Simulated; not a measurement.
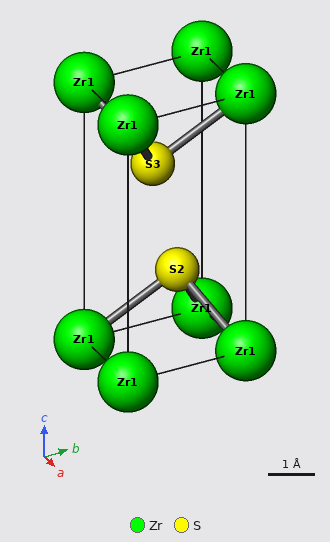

**Figure 1.** The input geometry (ball-and-stick view of the cell of the calculation, seen slightly off an axis; atoms are numbered from 1 in the order of the input). An atom can appear more than once, as a periodic image. Near neighbours in the periodic cell (some may lie outside the picture): Zr has 6 S at 2.57 Å; S has 3 Zr at 2.57 Å.

ZrS2: band-structure calculation (part 1 of 2)

- system: ZrS2 (3 atoms in the cell)
- method: DFT, HSE06, plane waves, PAW, no spin polarisation (unnamed code)

The structure was built on a prototype by a generator. The geometry comes from this level: r2scan-rvv10 (a point of a series of strains). Figures and captions count atoms from 1; the log counts them from 0 in places.

## Log
```
Warning: output.stress: scf.convergence.dr2_threshold = 1e-7 eV (the SCF's general default) is looser than the 3e-10 eV advised for a printed stress (1e-10 eV for each atom of the cell: 3). What an SCF threshold leaves in a stress goes as its square root, and in the free energy as the threshold itself, and one threshold admits the most on a small cell: of the crystals measured, under no hybrid functional and no lock of the moments, on runs that ended without the residual-converged pass, on stresses that held no estimate of that error, the worst erred by over 100 MPa in a component at 1e-7 eV an atom and by under 5 at 1e-10. Set scf.convergence.dr2_threshold to 3e-10 eV or tighter. The threshold is an SCF's pass mark: one that does not reach it within its budget of iterations ends unconverged, or closes short of it on a stop that the run arms, and scf.convergence.dr2_threshold's page says what that costs each kind of run
Warning: output.stress: scf.exx.energy_threshold = 1e-6 eV is looser than the 3e-8 eV advised for a stress under a hybrid functional (1e-8 eV for each atom of the cell: 3). Every SCF of the exchange loop can meet its threshold on dr2 while the loop round them stops early: no threshold on dr2 bounds what that leaves in the stress. Set scf.exx.energy_threshold to 3e-8 eV or tighter. The threshold is the loop's pass mark: a loop that does not reach it within its budget of cycles ends unconverged, and scf.exx.energy_threshold's page has the law
scf.n_extra_bands = 4 over 12 filled bands (N_el = 24.0): the run solves 16 bands
Engine: dft, x86_64-unknown-linux-gnu
Pseudopotentials: kind: paw
Pseudopotential: Zr, paw, valence charge 12, recommended cutoff 420 eV (normal), Zr.paw
Pseudopotential: S, paw, valence charge 6, recommended cutoff 420 eV (normal), S.paw
Functional definition: HSE06
  parameter a = 0.25
  parameter omega = 0.11/bohr
  exchange = pbe_x - a*pbe_x_sr(omega) + a*exact_x_sr(omega)
  correlation = pbe_c
davidson cushion auto → on  (no smearing: the cushion is to keep the highest requested band from converging to the state above it; pin scf.eigensolver.cushion to override)
Crystal: 3 atoms, lattice volume = 68.481 Å³
Basis set: ecut = 420 eV, 1339 PW (Γ), exchange–correlation on 50×50×80 points (8 copies of the dense FFT grid, shifted against one another)
Bands: 16, of which v1, the nominal top of the filled ones, is band 12 counted from 1 (11 counted from 0)
Symmetry: 12 space group operations
Space group: P-3m1 (ITA 164), of the structure as read, at distance tolerance 4.1e-5 Å
k-points: 24 of 144
Non-local potential: Zr, projectors of the file, l = 0: 3, l = 1: 2, l = 2: 2, l = 3: 2
Non-local potential: S, projectors of the file, l = 0: 2, l = 1: 2, l = 2: 2
PAW form: soft (Blöchl's): semilocal exchange-correlation on the pseudo side does not see the compensation charge
PAW frozen core: Zr, regenerated for the run's functional, and the local potential with it (the file was generated under x = pbe(κ = 0.804, μ = 0.2195149727645171), c = pbe(β = 0.06672455060314922))
PAW frozen core: S, regenerated for the run's functional, and the local potential with it (the file was generated under x = pbe(κ = 0.804, μ = 0.2195149727645171), c = pbe(β = 0.06672455060314922))
PAW one-centre angular grid: Zr, 590 points (default); XC on 64 Gauss nodes
PAW one-centre angular grid: S, 110 points (default); XC on 64 Gauss nodes
Initial density: superposition of atomic densities (neutral atoms: chi_scale 0, normalization atom), corrected by the library's trained network
Initial wavefunctions: pseudopotential atomic-orbital guess
Functional: x = pbe(κ = 0.804, μ = 0.2195149727645171), c = pbe(β = 0.06672455060314922), warm-up for x = pbe(κ = 0.804, μ = 0.2195149727645171) + 0.25 (exact − pbe) at short range (hse, ω = 0.20786987370883472 Å⁻¹), c = pbe(β = 0.06672455060314922); HSE06 as pw.x's `hse` composes it (authors' and Libxc's form: `xc: wpbeh`)
SCF iter   1: F=—  HF=-5992.604682 eV  |F-HF|=—  |Δ(HF+E_count)|=         —  Δρ=1.49e-3  dr2=1.80e-3  ethr=1.77e-3  ⟨swp⟩=5.9  Hψ=1687  notcnv=0
preconditioner: auto → none  [insulator: Δε(μ)=0.882 eV  Ē_g=7.783 eV  n_scr=22 (ndim 8)  ℏωp=17.9 eV  f_vac=0.015]
SCF iter   2: F=—  HF=-5992.605387 eV  |F-HF|=—  |Δ(HF+E_count)|=   7.05e-4  Δρ=7.39e-4  dr2=8.10e-4  ethr=7.50e-6  ⟨swp⟩=5.1  Hψ=1460  notcnv=0  defer=4
SCF iter   3: F=—  HF=-5992.605379 eV  |F-HF|=—  |Δ(HF+E_count)|=   8.22e-6  Δρ=5.19e-4  dr2=2.68e-4  ethr=3.37e-6  ⟨swp⟩=3.4  Hψ=1042  notcnv=0
SCF iter   4: F=-5992.605451 eV  HF=-5992.605424 eV  |F-HF|=2.69e-5  |Δ(HF+E_count)|=   4.53e-5  Δρ=2.46e-4  dr2=3.67e-5  ethr=1.12e-6  ⟨swp⟩=2.6  Hψ=884  notcnv=0
SCF 1 stopped early in 4 iterations: F = -5992.605451 eV  dr2 = 3.67e-5
  greatest PAW one-centre occupation: 0.995 electrons in one spin orbital (limit 2), on the Zr atom at site 0 (counted from 0), in its partial waves of l = 0
Initial density: handed on by an earlier stage of this run
Initial wavefunctions: those handed on with the density
Functional: x = pbe(κ = 0.804, μ = 0.2195149727645171) + 0.25 (exact − pbe) at short range (hse, ω = 0.20786987370883472 Å⁻¹), c = pbe(β = 0.06672455060314922); HSE06 as pw.x's `hse` composes it (authors' and Libxc's form: `xc: wpbeh`)
Exchange kernel: α = 0.2500, screened, ω = 0.2079 Å⁻¹, Wigner–Seitz truncation, v(0) = 1046.3708 eV·Å³, q-mesh 6×6×4, nearest image of the exchange supercell L = 22.05 Å, pair-density grid 15×15×25, without the augmentation charges, whose exchange is taken in its separable form by FFT convolution over the k-point mesh (sized by the pseudopotential files, 24×24×40 at the most), smooth part of the exact exchange by density-matrix convolution in up to 3.58 GiB of GPU memory as planned if the GPU has room (build and FFT work areas not counted)
Frozen-core exchange: fock
SCF iter   1: F=—  HF=-5996.306477 eV  |F-HF|=—  |Δ(HF+E_count)|=         —  Δρ=8.64e-3  dr2=1.45e-1  ethr=1.53e-6  ⟨swp⟩=7.2  Hψ=2124  notcnv=0
preconditioner: auto → none  [insulator: Δε(μ)=1.859 eV  Ē_g=9.472 eV  n_scr=22 (ndim 8)  ℏωp=17.9 eV  f_vac=0.016]
SCF iter   2: F=—  HF=-5996.288991 eV  |F-HF|=—  |Δ(HF+E_count)|=   1.75e-2  Δρ=6.45e-3  dr2=1.01e-1  ethr=1.53e-6  ⟨swp⟩=6.4  Hψ=1957  notcnv=0
SCF iter   3: F=—  HF=-5996.268143 eV  |F-HF|=—  |Δ(HF+E_count)|=   2.08e-2  Δρ=1.77e-3  dr2=3.43e-3  ethr=1.53e-6  ⟨swp⟩=5.5  Hψ=1722  notcnv=0
SCF iter   4: F=—  HF=-5996.278714 eV  |F-HF|=—  |Δ(HF+E_count)|=   1.06e-2  Δρ=1.28e-3  dr2=1.59e-3  ethr=1.53e-6  ⟨swp⟩=4.0  Hψ=1388  notcnv=0
SCF iter   5: F=—  HF=-5996.278273 eV  |F-HF|=—  |Δ(HF+E_count)|=   4.41e-4  Δρ=3.42e-4  dr2=5.87e-5  ethr=1.53e-6  ⟨swp⟩=4.0  Hψ=1226  notcnv=0
SCF iter   6: F=—  HF=-5996.278459 eV  |F-HF|=—  |Δ(HF+E_count)|=   1.86e-4  Δρ=1.45e-4  dr2=1.38e-5  ethr=1.57e-7  ⟨swp⟩=3.6  Hψ=1231  notcnv=0
iter 7 solved again at ethr=3.68e-10 eV; its pass at ethr=5.34e-8 eV (dr2=8.82e-8 eV) is discarded
SCF iter   7: F=-5996.278455 eV  HF=-5996.278455 eV  |F-HF|=6.21e-8  |Δ(HF+E_count)|=   4.01e-6  Δρ=1.12e-5  dr2=1.06e-6  ethr=3.68e-10  ⟨swp⟩=3.9  Hψ=2100  notcnv=0
SCF 2 stopped early in 7 iterations: F = -5996.278455 eV  dr2 = 1.06e-6
  Residual-converged pass: ⟨swp⟩=3.0  Hψ=949  notcnv=0  max |occ|·‖R‖ = 6.4e-6 eV (tolerance 6.7e-6 eV)  dr2=1.06e-6  dr2_onsite=1.77e-9  max |Δocc| = 0.0e0
  greatest PAW one-centre occupation: 0.993 electrons in one spin orbital (limit 2), on the Zr atom at site 0 (counted from 0), in its partial waves of l = 0
hybrid outer 1: dexx = +1.269e-2 eV, tail = 1.01e-5 eV
Exchange kernel: α = 0.2500, screened, ω = 0.2079 Å⁻¹, Wigner–Seitz truncation, v(0) = 1046.3708 eV·Å³, q-mesh 6×6×4, nearest image of the exchange supercell L = 22.05 Å, pair-density grid 15×15×25, without the augmentation charges, whose exchange is taken in its separable form by FFT convolution over the k-point mesh (sized by the pseudopotential files, 24×24×40 at the most), smooth part of the exact exchange by density-matrix convolution in up to 3.58 GiB of GPU memory as planned if the GPU has room (build and FFT work areas not counted)
Frozen-core exchange: fock
SCF iter   1: F=—  HF=-5996.278365 eV  |F-HF|=—  |Δ(HF+E_count)|=         —  Δρ=3.22e-5  dr2=5.35e-7  ethr=2.11e-7  ⟨swp⟩=3.1  Hψ=981  notcnv=0
preconditioner: auto → none  [insulator: Δε(μ)=1.678 eV  Ē_g=9.271 eV  n_scr=22 (ndim 8)  ℏωp=17.9 eV  f_vac=0.016]
SCF iter   2: F=—  HF=-5996.278365 eV  |F-HF|=—  |Δ(HF+E_count)|=   9.72e-8  Δρ=1.31e-5  dr2=7.11e-8  ethr=1.88e-9  ⟨swp⟩=4.0  Hψ=1243  notcnv=0
SCF iter   3: F=—  HF=-5996.278365 eV  |F-HF|=—  |Δ(HF+E_count)|=   1.76e-7  Δρ=3.59e-6  dr2=8.01e-9  ethr=2.08e-10  ⟨swp⟩=4.5  Hψ=1184  notcnv=0
SCF iter   4: F=—  HF=-5996.278365 eV  |F-HF|=—  |Δ(HF+E_count)|=   2.19e-9  Δρ=4.81e-7  dr2=6.64e-10  ethr=2.83e-11  ⟨swp⟩=3.0  Hψ=1111  notcnv=0
SCF iter   5: F=-5996.278365 eV  HF=-5996.278365 eV  |F-HF|=4.50e-10  |Δ(HF+E_count)|=   4.67e-9  Δρ=6.51e-7  dr2=5.56e-10  ethr=1.00e-12  ⟨swp⟩=5.8  Hψ=1391  notcnv=0
SCF 3 converged in 5 iterations: F = -5996.278365 eV  dr2 = 5.56e-10
  Residual-converged pass: ⟨swp⟩=2.1  Hψ=762  notcnv=0  max |occ|·‖R‖ = 5.2e-7 eV (tolerance 5.4e-7 eV)  dr2=5.56e-10  dr2_onsite=7.86e-12  max |Δocc| = 0.0e0
```

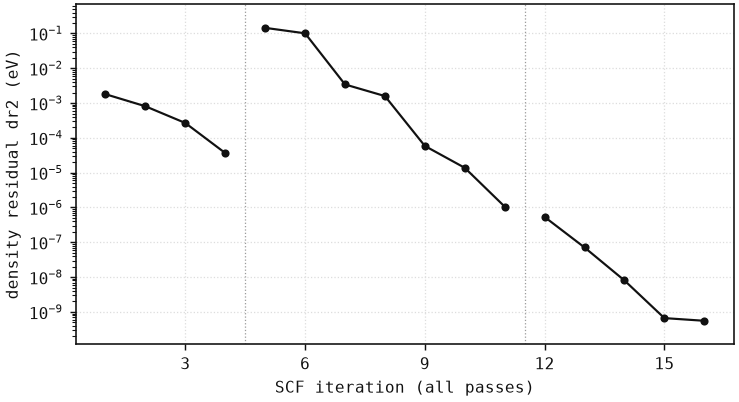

**Figure 2.** Convergence of the self-consistent field: density residual dr2 against the SCF iteration. The run starts with a semilocal functional; after that each stretch between dotted lines is one SCF of the hybrid functional between two exact rebuilds of the exchange operator by the outer loop. Early passes are stopped at a loose threshold. The passes take 4, 7 and 5 iterations.

```
hybrid outer 2: dexx = +2.494e-7 eV, tail = 3.82e-9 eV, Δε = 7.36e-4 eV (about 1.43e-5 eV left of the loop's levels), ΔF = 3.61e-3 eV/Å (tail 2.89e-4)
the search or the solves at the SCF's close seem to have found levels that the self-consistency loop had missed (the run counts 1). By its estimate they hold under 1e-12 electrons; where the run keeps them, the occupations were computed again with them
NSCF: frozen V_eff on 8 k-points
hybrid SCF converged: 2 outer / 12 inner (+4 warm-up), last move |dexx| = 2.49e-7 eV, tail = 3.82e-9 eV
Stability not checked: this state was not tested for a lower state beside it, because the functional holds exact exchange (a hybrid, or Hartree-Fock), whose exchange loop this test does not read (fock_operator; see scf.lower_state_search)
Free energy (F): -5996.278365 eV
Frozen-core exchange: fock
Harris-Foulkes:  -5996.278365 eV  (|F-HF|=4.50e-10)
Internal energy: -5996.278365 eV  (E = F + TS)
E sigma→0 (E₀):  -5996.278365 eV
Fermi energy:    6.559315 eV
--- Per-component energies (eV) ---
  E_band       = -205.919740
  E_kinetic    = 545.329731
  E_local      = -1293.146738  (includes V_loc(G=0)·N_el)
  E_nonlocal   = 132.924401
  E_hartree    = 449.950428
  E_xc         = -286.492465
  E_vxc        = -293.494180  (∫ρ·V_xc dr)
  E_exx        = -54.102234  (= α·E_x^exact, valence–valence)
  E_paw        = -4173.008015  (= ΣΔE_a)
  E_vpaw       = -89.230146  (= ΣTr[D̂ρ^β])
  E_aug_tail   = 0.000026  (compensation charges beyond the density's cutoff)
  E_ewald      = -1317.152703
  E_core_change = -0.580796  (= ΣΔE_core)
  E_smearing   = -0.000000  (= −TS)
  E_closure    = -0.000000  (closes the sum)
  Σ components = -5996.278365   (vs F -5996.278365, Δ=0.00e0)
--- Forces (eV/Å), atoms counted from 1 ---
  atom   1  Zr     0.00000000     0.00000000     0.00000000
  atom   2  S     -0.00000000    -0.00000000    -0.18837297
  atom   3  S     -0.00000000     0.00000000     0.18837297
  max |Σ_I F_I| component: 3.70e-17 eV/Å
--- Stress (GPa, compression-positive) ---
       -0.116239       0.000000      -0.000000
       -0.000000      -0.116239      -0.000000
       -0.000000       0.000000       0.530446
  P = ⅓ Tr σ = 0.0993 GPa (0.993 kbar)
--- Band table (eV; the first three rows and the last of 24) ---
  k-point 0: bands = ["-45.9144", "-22.5910", "-22.4120", "-22.4120", "-7.5849", "-5.9021", "1.6068", "3.3508", "3.3508", "6.3685", "6.3685", "6.5593", "8.9401", "8.9401", "9.8546", "12.3964"]
  k-point 1: bands = ["-45.9144", "-22.5912", "-22.4120", "-22.4120", "-7.4602", "-6.1058", "2.0971", "3.3740", "3.3740", "5.6494", "6.2906", "6.2906", "8.9196", "8.9196", "10.0883", "12.6072"]
  k-point 2: bands = ["-45.9144", "-22.5914", "-22.4120", "-22.4120", "-7.2901", "-6.3508", "2.8691", "3.3981", "3.3981", "4.5714", "6.2141", "6.2141", "8.8985", "8.8985", "10.2055", "12.8367"]
  k-point 23: bands = ["-45.8901", "-22.6239", "-22.6239", "-22.5165", "-6.1316", "-6.1316", "2.5881", "2.5881", "3.0710", "4.2303", "4.5188", "4.5188", "9.7732", "10.3877", "10.3877", "13.1016"]
```

Time and hardware: the HSE06 single point behind this (3 atoms in its input) took 24 s of wall time on one NVIDIA H100 GPU, with 2 threads of AMD EPYC 7R13 (Zen 3). The host was shared, so the time is rough. The unnamed code was a development build.
